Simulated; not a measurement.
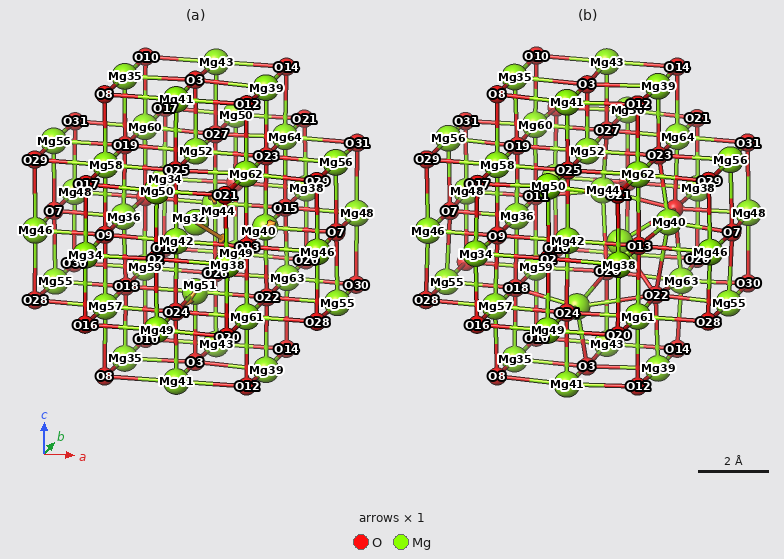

The structure of a defect cell of composition O31Mg33 (cell charge +2) before (left) and after (right) a relaxation, at one scale. The orange arrows give the displacements, at their true length.

The picture is a ball-and-stick view of the atoms within 5.8 Å of the atom that moves most (axes of the cell of the calculation (origin shifted)), seen slightly off an axis.

These are results of DFT, PBEsol, PAW, plane waves, not measurements. Set-up: plane-wave cutoff 420 eV; k-point mesh 1 × 1 × 1; mesh shifted by (0.25, 0.25, 0.25); no spin polarisation; atoms relaxed in a fixed cell; force threshold 0.03 eV/Å; at most 80 steps.

> Summarise the run.

Over 9 geometry steps the energy falls by 7.675 eV per cell of the calculation. The largest force component goes from 7.5 to 0.016 eV/Å. The largest move is that of Mg32, 1.29 Å along [1 1 −1]. Largest moves by element: Mg 1.29 Å, O 0.15 Å. The lattice vectors keep their values. Near-neighbour distances that change, for instance: Mg32–Mg63 3.655 → 2.487 Å, O26–Mg32 2.997 → 1.961 Å, O22–Mg32 2.972 → 1.961 Å, O15–Mg32 2.943 → 1.960 Å. New near contacts form, among them: O15–Mg32 (2.94 → 1.96 Å), O22–Mg32 (2.97 → 1.96 Å), O26–Mg32 (3.00 → 1.96 Å). Among the angles between lasting bonds that change: O18–Mg51–O22 179.5° → 154.9°, O24–Mg51–O26 178.1° → 154.9°, Mg40–O22–Mg51 88.7° → 111.6°. Cost: 8.3 s on 1 × NVIDIA GB300 Max-Q with 8 threads of Arm Neoverse-V2, peak memory 1.7 GiB.

Limits of the set-up: the periodic images lie only 8.4 Å apart, so the values are limited by the cell's size; the cell is charged, on a uniform background, and energies carry no finite-size correction.
